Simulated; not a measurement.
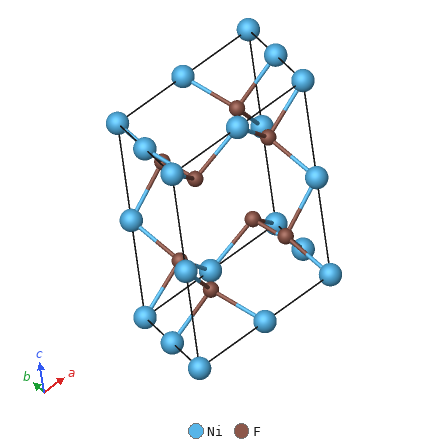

System: NiF₂, space group R-3m (No. 166) (cell built by us, not taken from a database). The picture shows the cell.

Structure:
```
CELL_PARAMETERS angstrom
3.08268 1.77979 5.06266
-3.08268 1.77979 5.06266
0.00000 -3.55958 5.06266
ATOMIC_POSITIONS crystal
Ni 0.50000 0.00000 0.00000
Ni 0.00000 0.50000 0.00000
Ni 0.00000 0.00000 0.50000
Ni 0.00000 0.00000 0.00000
F 0.76785 0.76785 0.19675
F 0.19675 0.76785 0.76785
F 0.23215 0.23215 0.80325
F 0.23215 0.80325 0.23215
F 0.80325 0.23215 0.23215
F 0.76785 0.19675 0.76785
F 0.23243 0.23243 0.23243
F 0.76757 0.76757 0.76757
```

Method: elastic stress-strain coefficients at zero temperature from small strains of the given cell, Voigt order xx yy zz yz xz xy, Cartesian axes of the cell vectors; plane waves with PAW datasets, Γ-centred k mesh. Level: PBE, collinear spin. The state reached is ferrimagnetic.

wave cutoff 420 eV; k mesh 6×6×6; occupations Gaussian; smearing width 0.02 eV; ions relaxed; strain amplitude 0.002.

Predict the Young's modulus as a surface whose radius and colour give its value in each direction.

Over all directions E runs from 38 to 71 GPa, a ratio of 1.87. E is 59 GPa along x, 59 GPa along y and 71 GPa along z, and 58 GPa along the body diagonal x + y + z. The Hill averages are K = 42 GPa and G = 22 GPa, Poisson's ratio 0.28; K/G = 1.92.

Stiffness matrix C (GPa), Voigt order:
```csv
,xx,yy,zz,yz,xz,xy
xx,76.0,27.4,22.1,6.9,0.0,0.0
yy,27.4,76.0,22.1,-6.9,0.0,0.0
zz,22.2,22.2,80.9,0.0,0.0,0.0
yz,6.9,-6.9,0.0,18.8,0.0,0.0
xz,0.0,0.0,0.0,0.0,18.8,6.9
xy,0.0,0.0,0.0,0.0,6.9,24.3
```

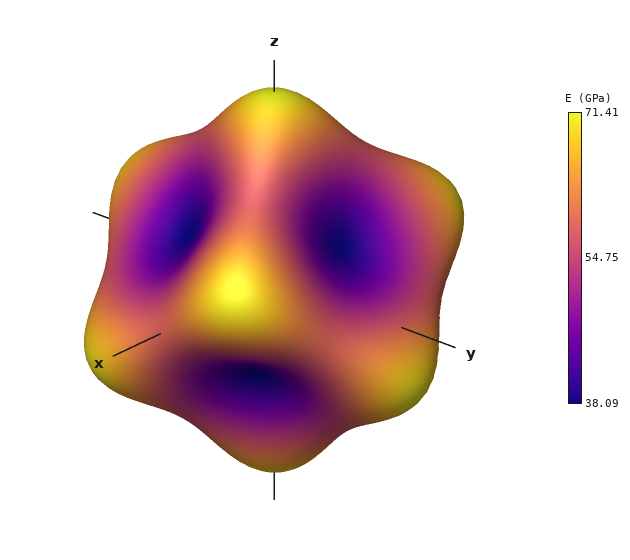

The PBE elastic-constant run behind this (12 atoms in its input) took 17 min (wall time) on 4 threads of Arm Neoverse V1, with a peak memory of 1.8 GiB. Command: `dft run input.yaml --threads 4 --pin off --max-ram 8192MiB --backend cpu --events-out ev --progress --plain --runs-dir out`. The host was shared with other jobs. The program was a development build.
